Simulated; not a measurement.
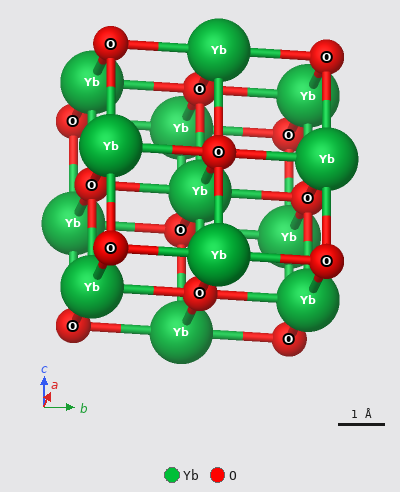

Figure 1. The structure (ball-and-stick view of the cell 4 times as large as that of the calculation, set on its symmetry axes, seen at an oblique angle).

## YbO: density-of-states calculation

The run: density-of-states calculation of YbO (2 atoms in the cell). Method and program: DFT PBE, scalar-relativistic, plane waves, PAW, no spin polarisation.

It belongs to a series of runs on one base structure; here: no spin, no U: the state that is screened.

## Log
```
Yb: projections on atomic orbitals take those of the free atom [Kr 4d10] 4f14 5s2 5p6 5d0 6s2, of charge +0.00 (hamiltonian.pseudopotentials.projection_atoms); the dataset's partial waves leave at most 1.5e-4 of an orbital's norm unspanned inside its sphere
scf.n_extra_bands = 19 over 15 filled bands (N_el = 30.0): the run solves 34 bands
Engine: dft, aarch64-unknown-linux-gnu
Pseudopotentials: kind: paw
Pseudopotential: Yb, paw, valence charge 24, recommended cutoff 420 eV (normal), Yb.paw
Pseudopotential: O, paw, valence charge 6, recommended cutoff 420 eV (normal), O.paw
Functional definition: PBE
  parameter kappa = 0.804
  parameter beta = 0.06672455060314922
  exchange = pbe_x(kappa = kappa, mu = beta*pi^2/3)
  correlation = pbe_c(beta = beta)
Crystal: 2 atoms, lattice volume = 28.698 Å³
Basis set: ecut = 420 eV, 537 PW (Γ), exchange–correlation on 48×48×48 points (8 copies of the dense FFT grid, shifted against one another)
Bands: 34, of which v1, the nominal top of the filled ones, is band 15 counted from 1 (14 counted from 0)
Symmetry: 48 space group operations
Space group: Fm-3m (ITA 225), of the structure as read, at distance tolerance 3.1e-5 Å
k-points: 8 of 64
Non-local potential: Yb, projectors of the file, l = 0: 3, l = 1: 2, l = 2: 2, l = 3: 3
Non-local potential: O, projectors of the file, l = 0: 2, l = 1: 2, l = 2: 1
PAW form: soft (Blöchl's): semilocal exchange-correlation on the pseudo side does not see the compensation charge
PAW one-centre angular grid: Yb, 590 points (default); XC on 64 Gauss nodes
PAW one-centre angular grid: O, 110 points (default); XC on 64 Gauss nodes
Initial density: superposition of atomic densities (neutral atoms: chi_scale 0, normalization atom), corrected by the library's trained network
Initial wavefunctions: pseudopotential atomic-orbital guess
Functional: x = pbe(κ = 0.804, μ = 0.2195149727645171), c = pbe(β = 0.06672455060314922)
SCF iter   1: F=—  HF=-14365.659462 eV  |F-HF|=—  |Δ(HF+E_count)|=         —  Δρ=2.54e-3  dr2=1.35e-3  ethr=1.77e-3  ⟨swp⟩=6.0  Hψ=1392  notcnv=0  defer=32
preconditioner: auto → none  [insulator: Δε(μ)=0.076 eV  Ē_g=25.646 eV  σ=0.050 eV  W_gap=0.71  n_scr=14 (ndim 8)  ℏωp=36.7 eV  f_vac=0.000  D(μ)=3.28/eV (n_scr^D=58)  ε∞_Penn≈3.0]
SCF iter   2: F=—  HF=-14365.656598 eV  |F-HF|=—  |Δ(HF+E_count)|=   2.86e-3  Δρ=8.18e-4  dr2=1.40e-4  ethr=4.50e-6  ⟨swp⟩=3.1  Hψ=519  notcnv=0  defer=77
SCF iter   3: F=—  HF=-14365.656379 eV  |F-HF|=—  |Δ(HF+E_count)|=   2.19e-4  Δρ=4.47e-4  dr2=3.51e-5  ethr=4.66e-7  ⟨swp⟩=2.4  Hψ=281  notcnv=0  defer=77
SCF iter   4: F=—  HF=-14365.656345 eV  |F-HF|=—  |Δ(HF+E_count)|=   3.36e-5  Δρ=3.07e-5  dr2=1.05e-7  ethr=1.17e-7  ⟨swp⟩=2.6  Hψ=255  notcnv=0  defer=77
SCF iter   5: F=—  HF=-14365.656344 eV  |F-HF|=—  |Δ(HF+E_count)|=   8.43e-7  Δρ=8.81e-6  dr2=4.67e-9  ethr=3.50e-10  ⟨swp⟩=3.4  Hψ=396  notcnv=0  defer=77
SCF iter   6: F=-14365.656344 eV  HF=-14365.656344 eV  |F-HF|=1.46e-10  |Δ(HF+E_count)|=   1.85e-8  Δρ=1.24e-6  dr2=1.90e-10  ethr=1.56e-11  ⟨swp⟩=14.2  Hψ=2057  notcnv=0
SCF 1 converged in 6 iterations: F = -14365.656344 eV  dr2 = 1.90e-10
  greatest PAW one-centre occupation: 0.997 electrons in one spin orbital (limit 2), on the Yb atom at site 0 (counted from 0), in its partial waves of l = 0
```

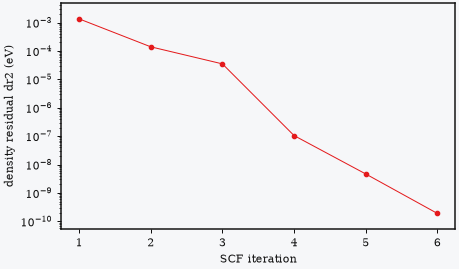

Figure 2. Convergence of the self-consistent field: density residual dr2 against the SCF iteration. The residual falls at every step.

```
SCF converged after 6 iterations
Free energy (F): -14365.656344 eV
Harris-Foulkes:  -14365.656344 eV  (|F-HF|=1.46e-10)
Internal energy: -14365.652174 eV  (E = F + TS)
E sigma→0 (E₀):  -14365.654259 eV
Entropy (-TS):   -0.004170 eV (-2.085 meV/atom)
Fermi energy:    16.628506 eV
--- Per-component energies (eV) ---
  E_band       = 178.943825
  E_kinetic    = 535.369495
  E_local      = -5511.900223  (includes V_loc(G=0)·N_el)
  E_nonlocal   = 592.530956
  E_hartree    = 2389.589367
  E_xc         = -240.597319
  E_vxc        = -302.222873  (∫ρ·V_xc dr)
  E_paw        = -7508.865607  (= ΣΔE_a)
  E_vpaw       = 85.984485  (= ΣTr[D̂ρ^β])
  E_aug_tail   = 0.002430  (compensation charges beyond the density's cutoff)
  E_ewald      = -4621.781274
  E_smearing   = -0.004170  (= −TS)
  E_closure    = -0.000000  (closes the sum)
  Σ components = -14365.656344   (vs F -14365.656344, Δ=0.00e0)
--- Forces (eV/Å), atoms counted from 1 ---
  atom   1  Yb     0.00000000     0.00000000    -0.00000000
  atom   2  O     -0.00000000     0.00000000    -0.00000000
  max |Σ_I F_I| component: 9.47e-29 eV/Å
--- Stress (GPa, compression-positive) ---
       -2.139149      -0.000000      -0.000000
       -0.000000      -2.139149       0.000000
        0.000000      -0.000000      -2.139149
  P = ⅓ Tr σ = -2.1391 GPa (-21.391 kbar)
--- Band table (eV; the first three rows and the last of 8) ---
  k-point 0: bands = ["-34.8204", "-6.9283", "-6.9283", "-6.9283", "-3.0524", "12.3307", "12.3307", "12.3307", "16.1451", "16.1889", "16.4424", "16.4424", "16.4424", "16.6575", "16.6575", "16.6575", "19.2798", "19.2798", "19.2798", "21.6937", "21.6937", "27.0625", "39.6343", "39.6343", "39.6343", "40.8174", "40.8174", "40.8174", "42.4212", "42.4212", "42.4212", "46.7492", "46.7492", "47.7639"]
  k-point 1: bands = ["-34.7942", "-7.5996", "-6.9652", "-6.9652", "-2.3221", "10.7052", "11.7333", "11.7333", "16.1497", "16.3345", "16.3345", "16.4455", "16.4528", "16.4836", "16.4836", "18.8164", "19.2965", "20.6490", "20.6490", "23.4187", "23.4187", "30.2081", "33.6384", "34.9352", "34.9352", "38.0712", "40.0468", "40.0468", "42.8214", "42.8214", "45.0650", "47.3410", "47.3410", "53.6322"]
  k-point 2: bands = ["-34.7678", "-8.1229", "-7.0016", "-7.0016", "-1.7351", "9.5979", "11.2203", "11.2203", "16.2006", "16.2624", "16.2624", "16.3991", "16.3991", "16.4106", "16.4485", "19.8349", "21.5768", "22.3819", "22.3819", "25.9463", "25.9463", "27.8896", "29.8853", "29.8853", "34.2482", "38.6358", "39.5155", "39.5155", "43.8827", "43.8827", "44.7765", "49.2698", "49.2698", "49.9669"]
  k-point 7: bands = ["-34.7509", "-7.4482", "-7.4482", "-7.3841", "-2.3610", "11.0576", "11.7094", "11.7094", "16.2522", "16.2522", "16.3267", "16.3267", "16.3956", "16.4017", "16.4212", "19.2863", "19.2863", "22.4002", "24.9174", "25.0235", "25.5126", "28.7142", "28.7142", "31.6522", "36.2973", "36.2973", "38.6395", "42.0413", "43.5173", "43.5173", "44.9446", "48.3124", "48.7346", "48.7346"]
--- Löwdin populations: 2 sites ---
  site symbol       q [e]
     0     Yb     23.4752
     1      O      6.4903
  spilling = 0.001152 (of n_electrons = 30.000000)
--- Occupation matrices: 1 shell (Löwdin-built; ε = 2.00e-2, provisional) ---
  Yb0 f_4F: site group Oh (m-3m)
  Yb0 f_4F -      Tr n = 6.8742  λ = 0.972 0.972 0.972 0.980 0.993 0.993 0.993  [7× z3 0.14 (T1u 0.43) T1u(0.43)]
  Tr n, λ and their labels are of the run-group-symmetrised matrices; stabiliser: 96 of 96 elements of G0×{1,Θ} (closed), max defect 5.2e-15 at τ = 4.2e-3
```

## File populations.tsv
```
# site	symbol	l	j	q
# orbitals = lowdin
# n_electrons = 30.000000
# spilling = 0.001152
# projection_atom_Yb: [Kr 4d10] 4f14 5s2 5p6 5d0 6s2
0	Yb	0_5S	-	1.912335
0	Yb	0_6S	-	0.277372
0	Yb	1_5P	-	5.938696
0	Yb	2_5D	-	1.598443
0	Yb	3_4F	-	13.748317
1	O	0_2S	-	1.626595
1	O	1_2P	-	4.863666
```

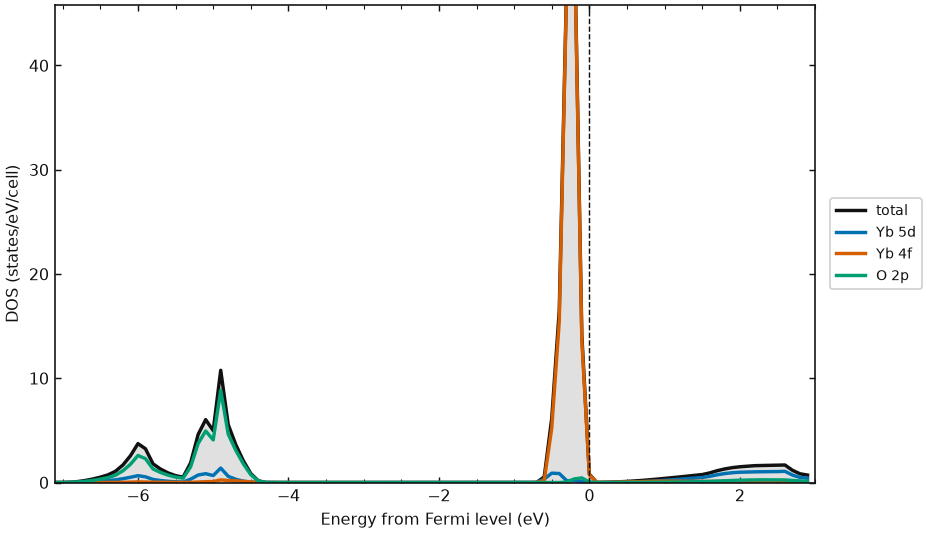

Figure 3. Density of states (projected on Löwdin-orthogonalised atomic shells), with energies from the Fermi level. There are states at the Fermi level: a metal at this level of theory.

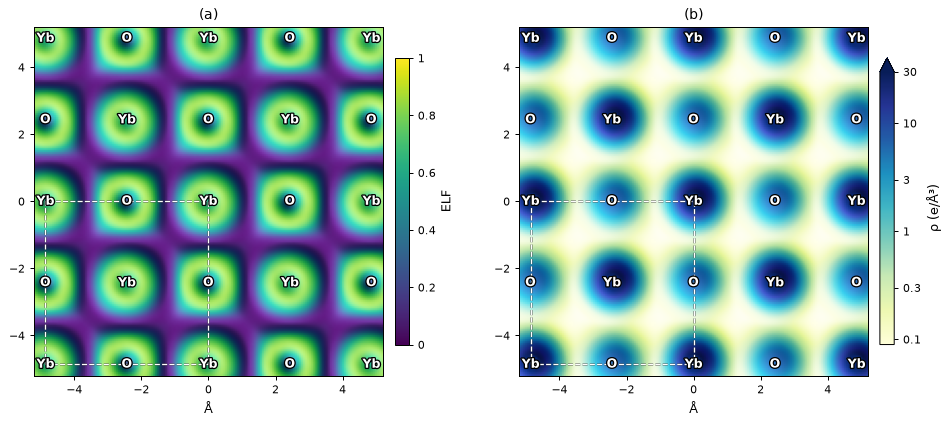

Figure 4. (a) electron localisation function; (b) valence electron density on the (100) plane of the conventional cell. The plane passes through Yb and O nuclei. Yb–O (2.43 Å): the density is about 0.31 e/Å³ at the midpoint; the ELF is about 0.10 at the midpoint; no shared pair; the contact is polar. Away from the nuclei the density in this plane falls to 0.09 e/Å³ at its lowest. The strong features right at Yb lie inside the PAW spheres (semicore, d or f shells) and say nothing about bonding. The fields are those of the smooth PAW valence density.

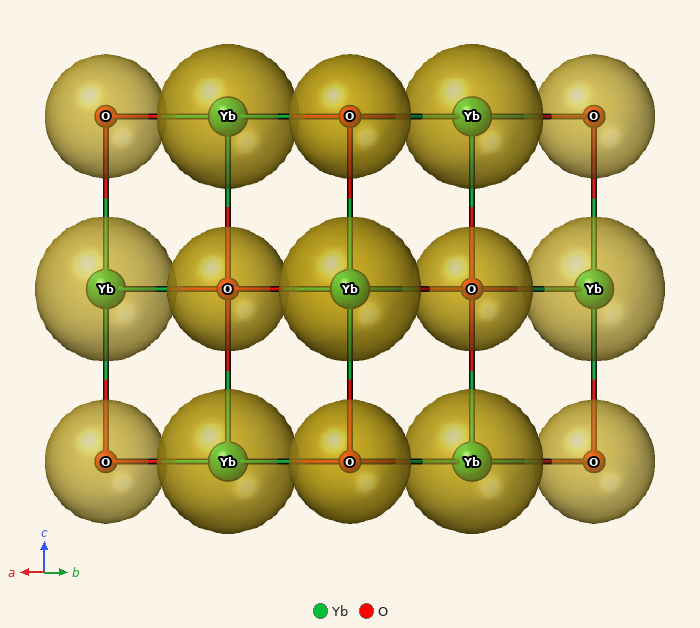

Figure 5. Isosurface of the valence electron density at 0.6 e/Å³ (yellow), seen along [110]. Sticks mark near contacts. The outline is the cell set on symmetry axes. At this value the density breaks into separate islands; it holds about 85 % of the electrons treated as valence (semicore included). It is pinched off along the Yb–O (2.43 Å) contacts. On the grid the lowest density along these lines, outside the cores, is 0.3 e/Å³ (Yb–O, 2.43 Å).

This output came from the following input.

## Input
```yaml
crystal:
  lattice:
    - [0.0, 2.4299996048, 2.4299996048]
    - [2.4299996048, 0.0, 2.4299996048]
    - [2.4299996048, 2.4299996048, 0.0]
  atoms:
    - { symbol: Yb, position: [0.5, 0.5, 0.5] }
    - { symbol: O, position: [0.0, 0.0, 0.0] }
basis:
  ecutwfc: 420
  ecutrho_ratio: 4
kpoints:
  mp_grid: { grid: [4, 4, 4] }
hamiltonian:
  xc: pbe
scf:
  occupations: { method: gaussian, width: 0.05 }
  n_extra_bands: 19
output:
  forces: true
  stress: true
  eigenvalues: true
  populations: true
  hubbard: { sites: [{ species: Yb, l: f }] }
  dos: { projected: true, de: 0.02 }
  write_density: true
  write_potential: true
  elf: true
  volumetric_format: npy
```

Launch command:
```bash
dft run input.yaml --threads 4 --pin off --max-ram 6144MiB --backend cpu --events-out ev --progress --plain --runs-dir out
```

## Key numbers

- outcome: converged
- space group (tolerance 0.01 Å): Fm-3m (225)
- electrons treated: 30
- free energy: −14365.6563 eV
- Fermi energy: 16.629 eV
- gap on the k-point mesh: none (metallic)
- pressure: −2.14 GPa
- largest force (length of the vector): under 0.001 eV/Å
- hardware: 4 threads of Arm Neoverse V1, 24 GiB of memory available, shared host
- peak memory: 0.29 GiB

The k-point mesh is coarse for a cell of this size, so the results may not be converged.

Timing: the PBE single point behind this (2 atoms in its input) took 0.49 s on 4 threads of Arm Neoverse V1. The machine was shared with other jobs. The program was a development build.
